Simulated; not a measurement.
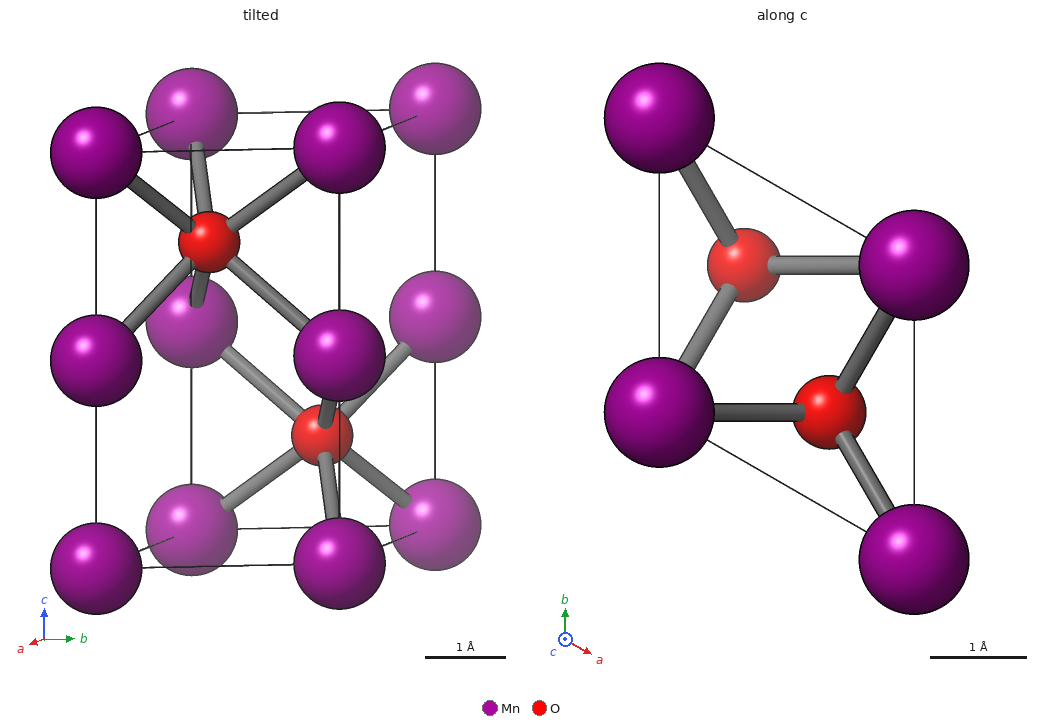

This ball-and-stick model is shown slightly off an axis and along the c axis. The conventional unit cell is outlined; an atom on or near a face, edge or corner is repeated at each equivalent position.

MnO, nickel arsenide (NiAs) type, space group P6_3/mmc (No. 194), a = 3.078 Å, b = 3.078 Å, c = 5.300 Å, α = 90.00°, β = 90.00°, γ = 120.00°. Origin of the cell: a structure type filled with these elements by a generator (whether the compound takes this form wasn't checked). Earlier steps of the study, as a rule a relaxation of our own, may have changed the cell and positions, so they can lie some per cent off the listed ones. It was run through an electronic-structure code as a DFT input.

This one geometry was computed with an electronic-structure code (DFT, plane waves, PAW) at five levels of theory: LDA, r2SCAN, PBE with spin-orbit coupling, PBEsol and HSE06.

### Which level gives the highest pressure at this volume, and what does that say about its equilibrium volume?

Highest: HSE06 (0.8 GPa), which points to the largest equilibrium volume. Lowest, with the smallest volume: LDA (-15.0 GPa). Levels within 0.5 GPa of each other can't be told apart.

### How does the band gap change with the level of theory?

LDA: a gap of 0.47 eV on the k-mesh; PBEsol: a gap of 0.77 eV on the k-mesh; PBE with spin-orbit coupling: a gap of 0.88 eV on the k-mesh; r2SCAN: a gap of 1.80 eV on the k-mesh; HSE06: a gap of 3.05 eV on the k-mesh.

### Collect the results in a table.

| level | cutoff (eV) | k-mesh of the run's cell | gap (eV) | pressure (GPa) | absolute moment (μB/atom) |
| --- | --- | --- | --- | --- | --- |
| LDA | 420 | 12×12×8 | 0.47 | -15.0 | 2.14 |
| r2SCAN | 500 | 12×12×8 | 1.80 | -1.4 | 2.29 |
| PBE with spin-orbit coupling | 420 | 12×12×8 | 0.88 | -0.1 | 2.19 |
| PBEsol | 420 | 12×12×8 | 0.77 | -7.4 | 2.18 |
| HSE06 | 420 | 6×6×4 | 3.05 | 0.8 | 2.33 |

Gaps are taken on the k-mesh, the band path or extra points of each run.

Wall-clock times with 4 atoms in the input: LDA single point, 13 s; PBEsol single point, 14 s; r2SCAN single point, 40 s; HSE06 single point, 68 s; PBE single point with spin-orbit coupling, 78 s. They ran on 2 threads of Arm Neoverse V2. Launch command: `dft run input.yaml --threads 2 --pin off --max-ram 2662MiB --backend cpu --events-out ev --progress --plain --runs-dir out`. The times give a sense of scale, and aren't a controlled comparison. The hosts were shared with other jobs. The program was a development build.
